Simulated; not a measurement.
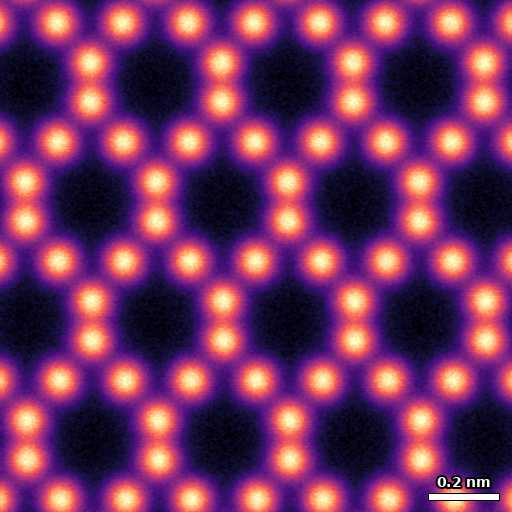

Dark-field STEM-like image of Yb. Simulation: incoherent imaging, intensity Z^1.6 per atom, probe width 0.81 Å, thin sample. The probe carries 15 % of its weight in a tail 2.5 times as wide. The display is stretched by a gamma of 0.65; percentages refer to the linear signal. Shot noise and a slight drift were added.

Give the net of the columns and its spacings.

Answer. The pattern repeats on a centred rectangular net of 3.8 × 6.9 Å.

Which plane group does this projection have?

Answer. c2mm: perpendicular mirror lines on a centred net, with further twofold points between them.

How many columns does the smallest repeating cell hold, and how many levels of brightness?

Answer. 4 columns in the primitive cell of 13.2 Å², all of one brightness.

The crystal is Yb (P6_3/mmc, No. 194) seen along [101]. Structure used: a calculation's starting geometry; the starting structure was generated, so it need not be a known form of this composition.

Time and hardware: the HSE06 single point behind this (4 atoms in its input) took 11 min on 4 threads (processor not recorded). The program was a development build.
